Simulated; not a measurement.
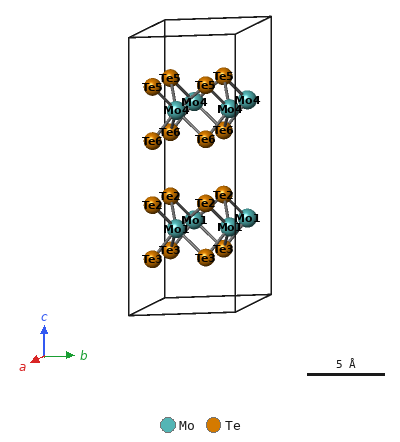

The structure as given in the input (ball-and-stick view of the 2 × 2 repeat of the cell, with the vacuum cut short, seen slightly off an axis; atoms are numbered from 1 in the order of the input). Near neighbours in the crystal (not all of them lie inside the picture): Mo has 6 Te at 2.72 Å; Te has 3 Mo at 2.72 Å.

# MoTe₂: single-point calculation (part 1 of 2)

MoTe₂ (slab, 6 atoms in the cell), computed with DFT, HSE06, plane waves, PAW, no spin polarisation (unnamed code).

The geometry comes from this level: r2scan-rvv10. Figures and captions count atoms from 1; the log counts them from 0 in places.

## Output
```
Warning: crystal.periodic: the lattice vector that does not repeat stood 0.000° off the slab's normal, 45.534 Å along it as the deck builds it. The run solves the slab on a vector along the normal, 46.661 Å long, with every atom where it was (on the deck's vector they left 34.10 Å outside them, and the widest stretch free of ions among them is 4.25 Å). A fractional position that the run reports is one of the run's cell, which starts as this one, and not of the deck's: it goes into a deck with that cell's vectors. The slab on that cell runs as it stands in a deck that lists each atom with its symbol and moment, types crystal.periodic and leaves out crystal.checkpoint, crystal.saddle_side, crystal.structure_sha256, crystal.space_group, crystal.setting, crystal.reduce_to_primitive, crystal.supercell, crystal.defects and each atom's wyckoff. Where those keys changed the vectors of the plane, lay the indices of each lattice_plane and lattice_line anew on these rows. Along the normal they count this vector already. An outside_sphere can name other atoms there (type this run's as sites). In the order of the run's atom list the slab is: crystal.lattice: [[3.5382824782, 0.0, 0.0], [-1.7691412391, 3.0642425118, 0.0], [0.0, -0.0, 46.66144318388017]]; position: [0.3333333333, 0.6666666667000001, 0.2160026301278481]; position: [0.6666666667000001, 0.33333333330000003, 0.25449870235794747]; position: [0.6666666667000001, 0.33333333330000003, 0.17754785617245766]; position: [0.3333333333, 0.6666666667000001, 0.38406453641951643]; position: [0.6666666667000001, 0.33333333330000003, 0.42251931037490686]; position: [0.6666666667000001, 0.33333333330000003, 0.34556846418941706];
Warning: output.stress: scf.convergence.dr2_threshold = 1e-7 eV (the SCF's general default) is looser than the 6e-10 eV advised for a printed stress (1e-10 eV for each atom of the cell: 6). What an SCF threshold leaves in a stress goes as its square root, and in the free energy as the threshold itself, and one threshold admits the most on a small cell: of the crystals measured, under no hybrid functional and no lock of the moments, on runs that ended without the residual-converged pass, on stresses that held no estimate of that error, the worst erred by over 100 MPa in a component at 1e-7 eV an atom and by under 5 at 1e-10. Set scf.convergence.dr2_threshold to 6e-10 eV or tighter. The threshold is an SCF's pass mark: one that does not reach it within its budget of iterations ends unconverged, or closes short of it on a stop that the run arms, and scf.convergence.dr2_threshold's page says what that costs each kind of run
Warning: output.stress: scf.exx.energy_threshold = 1e-6 eV is looser than the 6e-8 eV advised for a stress under a hybrid functional (1e-8 eV for each atom of the cell: 6). Every SCF of the exchange loop can meet its threshold on dr2 while the loop round them stops early: no threshold on dr2 bounds what that leaves in the stress. Set scf.exx.energy_threshold to 6e-8 eV or tighter. The threshold is the loop's pass mark: a loop that does not reach it within its budget of cycles ends unconverged, and scf.exx.energy_threshold's page has the law
crystal.periodic: the lattice vector that does not repeat stood 0.000° off the slab's normal, 45.534 Å along it as the deck builds it. The run solves the slab on a vector along the normal, 46.661 Å long, with every atom where it was (on the deck's vector they left 34.10 Å outside them, and the widest stretch free of ions among them is 4.25 Å). A fractional position that the run reports is one of the run's cell, which starts as this one, and not of the deck's: it goes into a deck with that cell's vectors. The slab on that cell runs as it stands in a deck that lists each atom with its symbol and moment, types crystal.periodic and leaves out crystal.checkpoint, crystal.saddle_side, crystal.structure_sha256, crystal.space_group, crystal.setting, crystal.reduce_to_primitive, crystal.supercell, crystal.defects and each atom's wyckoff. Where those keys changed the vectors of the plane, lay the indices of each lattice_plane and lattice_line anew on these rows. Along the normal they count this vector already. An outside_sphere can name other atoms there (type this run's as sites). In the order of the run's atom list the slab is: crystal.lattice: [[3.5382824782, 0.0, 0.0], [-1.7691412391, 3.0642425118, 0.0], [0.0, -0.0, 46.66144318388017]]; position: [0.3333333333, 0.6666666667000001, 0.2160026301278481]; position: [0.6666666667000001, 0.33333333330000003, 0.25449870235794747]; position: [0.6666666667000001, 0.33333333330000003, 0.17754785617245766]; position: [0.3333333333, 0.6666666667000001, 0.38406453641951643]; position: [0.6666666667000001, 0.33333333330000003, 0.42251931037490686]; position: [0.6666666667000001, 0.33333333330000003, 0.34556846418941706];
scf.n_extra_bands = 5 over 46 filled bands (N_el = 92.0): the run solves 51 bands
Engine: dft, aarch64-unknown-linux-gnu
Pseudopotentials: kind: paw
Pseudopotential: Mo, paw, valence charge 14, recommended cutoff 420 eV (normal), Mo.paw
Pseudopotential: Te, paw, valence charge 16, recommended cutoff 420 eV (normal), Te.paw
Functional definition: HSE06
  parameter a = 0.25
  parameter omega = 0.11/bohr
  exchange = pbe_x - a*pbe_x_sr(omega) + a*exact_x_sr(omega)
  correlation = pbe_c
davidson cushion auto → on  (no smearing: the cushion is to keep the highest requested band from converging to the state above it; pin scf.eigensolver.cushion to override)
Crystal: 6 atoms, lattice volume = 505.911 Å³
Basis set: ecut = 420 eV, 9773 PW (Γ), exchange–correlation on 48×48×640 points (8 copies of the dense FFT grid, shifted against one another)
Bands: 51, of which v1, the nominal top of the filled ones, is band 46 counted from 1 (45 counted from 0)
Symmetry: 12 space group operations
Space group: P-6m2 (ITA 187), of the structure as read, at distance tolerance 8.0e-5 Å
k-points: 7 of 36 (time reversal used)
Non-local potential: Mo, projectors of the file, l = 0: 3, l = 1: 2, l = 2: 2, l = 3: 1
Non-local potential: Te, projectors of the file, l = 0: 2, l = 1: 2, l = 2: 2, l = 3: 2
PAW form: soft (Blöchl's): semilocal exchange-correlation on the pseudo side does not see the compensation charge
PAW frozen core: Mo, regenerated for the run's functional, and the local potential with it (the file was generated under x = pbe(κ = 0.804, μ = 0.2195149727645171), c = pbe(β = 0.06672455060314922))
PAW frozen core: Te, regenerated for the run's functional, and the local potential with it (the file was generated under x = pbe(κ = 0.804, μ = 0.2195149727645171), c = pbe(β = 0.06672455060314922))
PAW one-centre angular grid: Mo, 590 points (default); XC on 64 Gauss nodes
PAW one-centre angular grid: Te, 590 points (default); XC on 64 Gauss nodes
Initial density: superposition of atomic densities (neutral atoms: chi_scale 0, normalization atom), corrected by the library's trained network
Initial wavefunctions: pseudopotential atomic-orbital guess
Functional: x = pbe(κ = 0.804, μ = 0.2195149727645171), c = pbe(β = 0.06672455060314922), warm-up for x = pbe(κ = 0.804, μ = 0.2195149727645171) + 0.25 (exact − pbe) at short range (hse, ω = 0.20786987370883472 Å⁻¹), c = pbe(β = 0.06672455060314922); HSE06 as pw.x's `hse` composes it (authors' and Libxc's form: `xc: wpbeh`)
SCF iter   1: F=—  HF=-37833.416817 eV  |F-HF|=—  |Δ(HF+E_count)|=         —  Δρ=2.67e-3  dr2=6.76e-2  ethr=1.77e-3  ⟨swp⟩=6.1  Hψ=1514  notcnv=0
preconditioner: auto → none  [insulator: Δε(μ)=1.088 eV  Ē_g=6.205 eV  n_scr=36 (ndim 8)  ℏωp=9.9 eV  f_vac=0.675]
SCF iter   2: F=—  HF=-37833.545671 eV  |F-HF|=—  |Δ(HF+E_count)|=   1.29e-1  Δρ=3.86e-3  dr2=1.51e0  ethr=7.35e-5  ⟨swp⟩=5.3  Hψ=1119  notcnv=0
SCF iter   3: F=—  HF=-37833.429895 eV  |F-HF|=—  |Δ(HF+E_count)|=   1.16e-1  Δρ=1.25e-3  dr2=2.29e-2  ethr=7.35e-5  ⟨swp⟩=4.3  Hψ=949  notcnv=0
iter 4 solved again at ethr=2.40e-6 eV; its pass at ethr=2.49e-5 eV (dr2=2.21e-3 eV) is discarded
SCF iter   4: F=—  HF=-37833.432025 eV  |F-HF|=—  |Δ(HF+E_count)|=   2.13e-3  Δρ=4.30e-4  dr2=2.31e-3  ethr=2.40e-6  ⟨swp⟩=3.3  Hψ=1632  notcnv=0
SCF iter   5: F=—  HF=-37833.432392 eV  |F-HF|=—  |Δ(HF+E_count)|=   3.67e-4  Δρ=4.72e-4  dr2=3.76e-3  ethr=2.40e-6  ⟨swp⟩=4.0  Hψ=906  notcnv=0
SCF iter   6: F=—  HF=-37833.432056 eV  |F-HF|=—  |Δ(HF+E_count)|=   3.36e-4  Δρ=1.59e-4  dr2=3.01e-4  ethr=2.40e-6  ⟨swp⟩=2.9  Hψ=801  notcnv=0
SCF iter   7: F=-37833.432058 eV  HF=-37833.432059 eV  |F-HF|=1.64e-6  |Δ(HF+E_count)|=   3.53e-6  Δρ=2.98e-5  dr2=5.30e-6  ethr=3.27e-7  ⟨swp⟩=3.7  Hψ=859  notcnv=0
SCF 1 stopped early in 7 iterations: F = -37833.432058 eV  dr2 = 5.30e-6
  greatest PAW one-centre occupation: 0.998 electrons in one spin orbital (limit 2), on the Mo atom at site 3 (counted from 0), in its partial waves of l = 0
Initial density: handed on by an earlier stage of this run
Initial wavefunctions: those handed on with the density
Functional: x = pbe(κ = 0.804, μ = 0.2195149727645171) + 0.25 (exact − pbe) at short range (hse, ω = 0.20786987370883472 Å⁻¹), c = pbe(β = 0.06672455060314922); HSE06 as pw.x's `hse` composes it (authors' and Libxc's form: `xc: wpbeh`)
Exchange kernel: α = 0.2500, screened, ω = 0.2079 Å⁻¹, Wigner–Seitz truncation, v(0) = 1046.1574 eV·Å³, q-mesh 6×6×1, nearest image of the exchange supercell L = 21.23 Å, pair-density grid 24×24×320, without the augmentation charges, whose exchange is taken in its separable form by FFT convolution over the k-point mesh (the finest that the files' search goes to), smooth part of the exact exchange by density-matrix convolution
Frozen-core exchange: fock
SCF iter   1: F=—  HF=-37855.143047 eV  |F-HF|=—  |Δ(HF+E_count)|=         —  Δρ=5.29e-3  dr2=3.11e-1  ethr=5.77e-8  ⟨swp⟩=9.9  Hψ=2240  notcnv=0
preconditioner: auto → none  [insulator: Δε(μ)=1.516 eV  Ē_g=7.331 eV  n_scr=36 (ndim 8)  ℏωp=9.9 eV  f_vac=0.674]
SCF iter   2: F=—  HF=-37855.278527 eV  |F-HF|=—  |Δ(HF+E_count)|=   1.35e-1  Δρ=8.27e-3  dr2=1.37e0  ethr=5.77e-8  ⟨swp⟩=7.9  Hψ=2118  notcnv=0  recentre
SCF iter   3: F=—  HF=-37855.099585 eV  |F-HF|=—  |Δ(HF+E_count)|=   1.79e-1  Δρ=2.41e-3  dr2=5.26e-2  ethr=5.77e-8  ⟨swp⟩=7.9  Hψ=2066  notcnv=0
SCF iter   4: F=—  HF=-37855.107805 eV  |F-HF|=—  |Δ(HF+E_count)|=   8.22e-3  Δρ=1.16e-3  dr2=1.25e-2  ethr=5.77e-8  ⟨swp⟩=5.9  Hψ=1666  notcnv=0
SCF iter   5: F=—  HF=-37855.105686 eV  |F-HF|=—  |Δ(HF+E_count)|=   2.12e-3  Δρ=3.25e-4  dr2=6.82e-4  ethr=5.77e-8  ⟨swp⟩=5.0  Hψ=1405  notcnv=0
SCF iter   6: F=—  HF=-37855.107878 eV  |F-HF|=—  |Δ(HF+E_count)|=   2.19e-3  Δρ=4.02e-4  dr2=2.49e-3  ethr=5.77e-8  ⟨swp⟩=5.0  Hψ=1323  notcnv=0
SCF iter   7: F=-37855.107508 eV  HF=-37855.107509 eV  |F-HF|=9.54e-7  |Δ(HF+E_count)|=   3.69e-4  Δρ=2.12e-5  dr2=6.41e-6  ethr=5.77e-8  ⟨swp⟩=4.7  Hψ=1119  notcnv=0
SCF 2 stopped early in 7 iterations: F = -37855.107508 eV  dr2 = 6.41e-6
  Residual-converged pass: ⟨swp⟩=6.4  Hψ=1539  notcnv=0  max |occ|·‖R‖ = 6.5e-6 eV (tolerance 6.7e-6 eV)  dr2=6.38e-6  dr2_onsite=1.32e-7  max |Δocc| = 0.0e0
hybrid outer 1: dexx = +2.251e-2 eV, tail = 2.40e-4 eV
Exchange kernel: α = 0.2500, screened, ω = 0.2079 Å⁻¹, Wigner–Seitz truncation, v(0) = 1046.1574 eV·Å³, q-mesh 6×6×1, nearest image of the exchange supercell L = 21.23 Å, pair-density grid 24×24×320, without the augmentation charges, whose exchange is taken in its separable form by FFT convolution over the k-point mesh (the finest that the files' search goes to), smooth part of the exact exchange by density-matrix convolution
Frozen-core exchange: fock
SCF iter   1: F=—  HF=-37855.107680 eV  |F-HF|=—  |Δ(HF+E_count)|=         —  Δρ=2.38e-5  dr2=3.34e-6  ethr=1.31e-6  ⟨swp⟩=2.3  Hψ=793  notcnv=0
preconditioner: auto → none  [insulator: Δε(μ)=1.497 eV  Ē_g=7.241 eV  n_scr=36 (ndim 8)  ℏωp=9.9 eV  f_vac=0.674]
SCF iter   2: F=—  HF=-37855.107685 eV  |F-HF|=—  |Δ(HF+E_count)|=   5.05e-6  Δρ=1.60e-5  dr2=1.25e-6  ethr=3.06e-9  ⟨swp⟩=4.3  Hψ=1295  notcnv=0
SCF iter   3: F=—  HF=-37855.107685 eV  |F-HF|=—  |Δ(HF+E_count)|=   4.00e-7  Δρ=6.48e-6  dr2=1.69e-7  ethr=1.25e-9  ⟨swp⟩=3.0  Hψ=867  notcnv=0
SCF iter   4: F=—  HF=-37855.107685 eV  |F-HF|=—  |Δ(HF+E_count)|=   4.90e-7  Δρ=2.20e-6  dr2=2.32e-8  ethr=1.26e-10  ⟨swp⟩=5.0  Hψ=1093  notcnv=0  defer=1
SCF iter   5: F=—  HF=-37855.107685 eV  |F-HF|=—  |Δ(HF+E_count)|=   2.23e-9  Δρ=4.65e-7  dr2=8.26e-9  ethr=2.17e-11  ⟨swp⟩=3.0  Hψ=857  notcnv=0
SCF iter   6: F=—  HF=-37855.107685 eV  |F-HF|=—  |Δ(HF+E_count)|=   5.90e-8  Δρ=4.76e-7  dr2=3.72e-9  ethr=2.73e-12 (applied; sched 1.00e-12)  ⟨swp⟩=6.4  Hψ=1170  notcnv=0
SCF iter   7: F=-37855.107685 eV  HF=-37855.107685 eV  |F-HF|=2.91e-11  |Δ(HF+E_count)|=   7.85e-9  Δρ=2.42e-7  dr2=4.92e-10  ethr=2.25e-12 (applied; sched 1.00e-12)  ⟨swp⟩=6.3  Hψ=947  notcnv=0
SCF 3 converged in 7 iterations: F = -37855.107685 eV  dr2 = 4.92e-10
  Residual-converged pass: ⟨swp⟩=3.9  Hψ=923  notcnv=0  max |occ|·‖R‖ = 7.5e-7 eV (tolerance 7.7e-7 eV)  dr2=4.86e-10  dr2_onsite=1.21e-11  max |Δocc| = 0.0e0
```

The HSE06 single point behind this (6 atoms in its input) took 5.1 min of wall time on 4 threads of Arm Neoverse V1, with a peak memory of 6.6 GiB. The command was `dft run input.yaml --threads 4 --pin off --max-ram 7372MiB --backend cpu --events-out ev --progress --plain --runs-dir out`. The host was shared, and the unnamed code was a development build.
